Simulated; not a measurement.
## Electronic structure of HfZr3Te8 in real space

The calculation's input:

```
crystal:
  lattice:
    - [6.8890241334, 0.0, 0.0046458223]
    - [0.0, 7.9434951614, 0.0]
    - [-0.0066177441, 0.0, 7.0777581181]
  atoms:
    - { symbol: Zr, position: [0.0, 0.250415414, 0.0] }
    - { symbol: Zr, position: [0.0, 0.749584586, 0.0] }
    - { symbol: Zr, position: [0.5, 0.5, 0.0] }
    - { symbol: Hf, position: [0.5, 0.0, 0.0] }
    - { symbol: Te, position: [0.1668130306, 0.5, 0.2543282368] }
    - { symbol: Te, position: [0.6659690131, 0.248489097, 0.2529741855] }
    - { symbol: Te, position: [0.1692186344, 0.0, 0.2527561619] }
    - { symbol: Te, position: [0.6659690131, 0.751510903, 0.2529741855] }
    - { symbol: Te, position: [0.3340309869, 0.248489097, 0.7470258145] }
    - { symbol: Te, position: [0.8307813656, 0.0, 0.7472438381] }
    - { symbol: Te, position: [0.3340309869, 0.751510903, 0.7470258145] }
    - { symbol: Te, position: [0.8331869694, 0.5, 0.7456717632] }
basis:
  ecutwfc: 420
kpoints:
  mp_grid: { grid: [6, 6, 6] }
  band_path:
    path:
      - [0.0, 0.0, 0.0]
      - [0.0, 0.5, 0.0]
      - [0.0, 0.5, 0.5]
      - [0.0, 0.0, 0.5]
      - [0.0, 0.0, 0.0]
      - [-0.5, 0.0, 0.5]
      - [-0.5, 0.5, 0.5]
      - [0.0, 0.5, 0.0]
      - [-0.5, 0.5, 0.0]
      - [-0.5, 0.0, 0.0]
      - [0.0, 0.0, 0.0]
    npoints: 10
hamiltonian:
  xc: pbe
scf:
  occupations: { method: gaussian, width: 0.1 }
  n_extra_bands: 30
output:
  forces: true
  stress: true
  eigenvalues: true
  populations: true
  dos: { projected: true, de: 0.02, nscf_kmesh: { grid: [8, 8, 8] } }
  bader: false
  write_density: true
  write_potential: true
  elf: true
  volumetric_format: npy
```

Run with:

```sh
dft run input.yaml --threads 4 --pin off --max-ram 8192MiB --backend cpu --events-out ev --progress --plain --runs-dir out
```

Below, planes, directions and counts refer to the conventional cell (a = 6.89 Å, b = 7.94 Å, c = 7.08 Å, α = 90.00°, β = 90.01°, γ = 90.00°).

Space group P2/m; a structure generated by program, which may or may not match a known phase.

Computed with DFT PBE, scalar-relativistic, plane waves, PAW.

The density is the valence pseudo-density of a PAW calculation; it isn't the true density close to the nuclei.

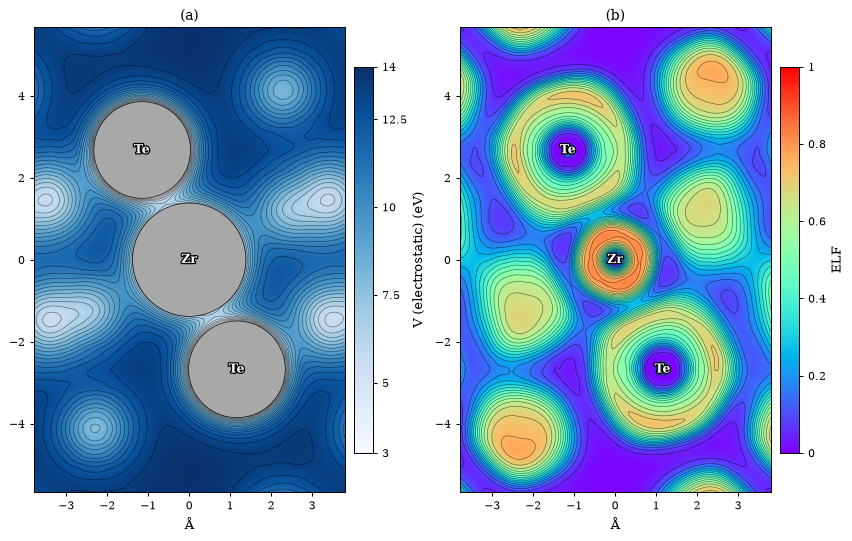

Figure 1. (a) electrostatic potential energy of an electron; (b) ELF on the (011) plane of the conventional cell. Grey discs cover the atomic cores in the potential map.

> What does the map show?

The plane passes through Zr and Te nuclei.
Zr–Te (2.91 Å): the ELF peaks at about 0.70 in the valence shell of Te, 1.3 Å from its nucleus, and is about 0.55 at the midpoint.
The features right at Zr lie inside the PAW spheres, where the map follows smoothed inner orbitals and isn't to be read closely.
Outside the cores the potential energy rises away from the atoms and is highest about 2.8 Å from the nearest atoms; its zero is arbitrary.

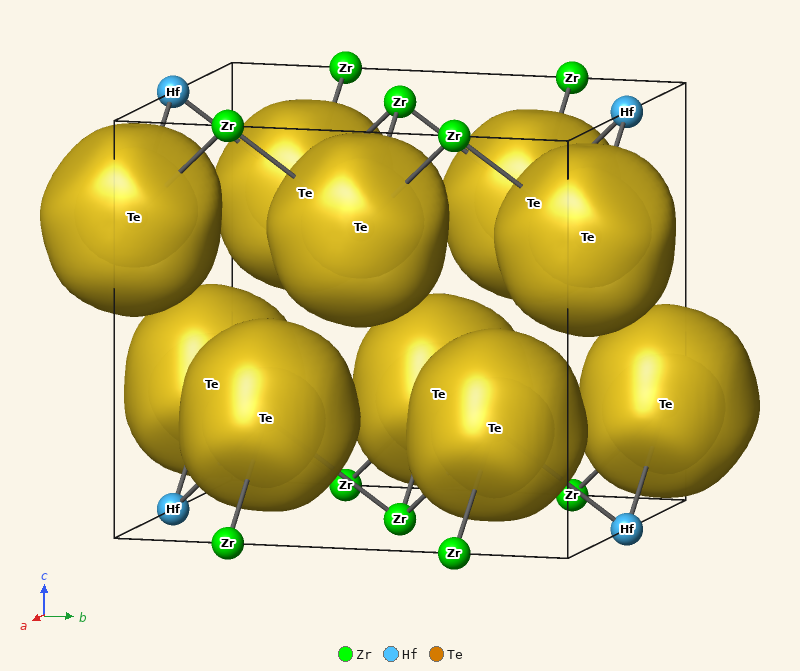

Figure 2. Isosurface of the ELF at 0.55 (yellow), seen slightly off an axis. Only the valence region is drawn (cores and ρ < 0.01 e/Å³ removed). Sticks mark near contacts.

> What do the ELF domains correspond to?

At this value the surface marks out eight regions wrapped around Te (the valence shell of each), counted in one cell of 12 atoms. Any copies at cell faces, edges or corners count once. Along the contacts the grid gives the following. Hf–Te (2.90 Å): the ELF peaks at about 0.70 in the valence shell of Te, 1.3 Å from its nucleus, and is about 0.55 at the midpoint.

> Does the calculation give a band gap?

It has no gap at the Fermi level in this calculation.

The PBE single point behind this (12 atoms in its input) needed 6.5 min of wall time on 4 threads of Intel Xeon at 2.5 GHz (Skylake/Cascade Lake), with a peak memory of 5 GiB. The host was shared with other jobs. The program was a development build.
